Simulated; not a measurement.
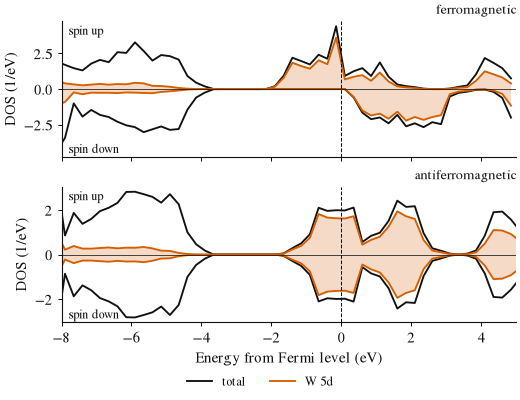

Spin-resolved densities of states of WO$_{2}$, space group P4_2/mnm (No. 136), 6 atoms in the cell, in two magnetic states on the same cell (spin down negative; each from its own Fermi level). Level of theory: DFT with r2SCAN, PAW plane waves, spin-polarised, 5×5×8 k mesh, 500 eV cutoff.

### How does the magnetic order change the electronic structure?

Ferromagnetic: net moment 4.0 μB, local moments 4.0 μB in all, half-metal; antiferromagnetic: net moment 0.0 μB, local moments 2.7 μB in all, metal.

### Which of these states is lowest in energy?

The ferromagnetic one; the antiferromagnetic state lies 30 meV an atom higher. Other orders weren't compared here.

The structure was built from a prototype or by substitution, so it need not be a known phase. The atoms aren't at rest in this cell (largest force 0.4 eV/Å), so the relaxed material can differ. Spin-orbit coupling is left out, which matters for W.

Of two timed runs behind this (inputs of 6 atoms), the shorter took 89 s of wall time and the longer 1.7 min, on one thread (processor not recorded). The program was a development build.
